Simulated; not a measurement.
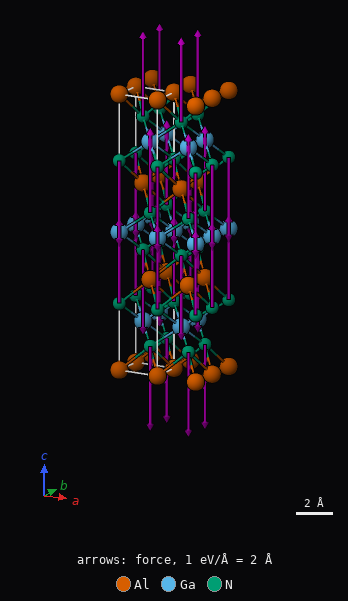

Starting geometry of a crystal of AlGaN2 (built on the LiGaO2-166 type type) with the computed forces as purple arrows. A ball-and-stick model of the conventional cell (3 times the calculation's cell), repeated 2 × 2 × 1 with one cell outlined, seen slightly off an axis. Lengths and directions refer to the drawn axes.

All numbers below come from DFT, PBEsol, plane waves, PAW. Set-up: plane-wave cutoff 420 eV; k-point mesh 8 × 8 × 8; occupations fermi dirac; smearing width 0.03 eV; no spin polarisation; cell and atoms relaxed; force threshold 0.01 eV/Å; at most 120 steps.

**What follows when this structure is relaxed?**

It isn't relaxed: the largest force vector, on N atoms, is 2.43 eV/Å. The atoms end up moving mostly along the starting forces (cosine between the two patterns 1.00). The largest moves relative to the cell, 0.17 Å, are those of N atoms. Al and Ga stay in place. The drawn cell changes as follows: a = b 3.123 → 2.924 Å (−6.4 %), c 15.511 → 14.327 Å (−7.6 %); the volume changes by −19.0 %. Near-neighbour distances that change, for instance: Al–N 2.298 → 2.040 Å, Ga–N 2.144 → 2.096 Å. Bond angles that change, for instance: Al–N–Al 85.6° → 91.6°, N–Al–N 85.6° → 91.6°, N–Al–N 94.4° → 88.4°. The space group stays R-3m (No. 166). The energy falls by 1.500 eV per cell of the calculation in 7 accepted moves (9 points after the start). Largest force component: 2.4 eV/Å at the start, 0.00049 eV/Å at the end. Pressure: −29.58 GPa at the start and −0.02 GPa at the end. At 2 points the geometry stayed and the basis and grid were re-selected for the new cell (energy shift of 11.3 meV per cell of the calculation at most each time). The run took 52 s on 2 threads of Intel(R) Xeon(R) Processor @ 2.50GHz (Skylake/Cascade Lake) (shared host), peak memory 0.38 GiB.
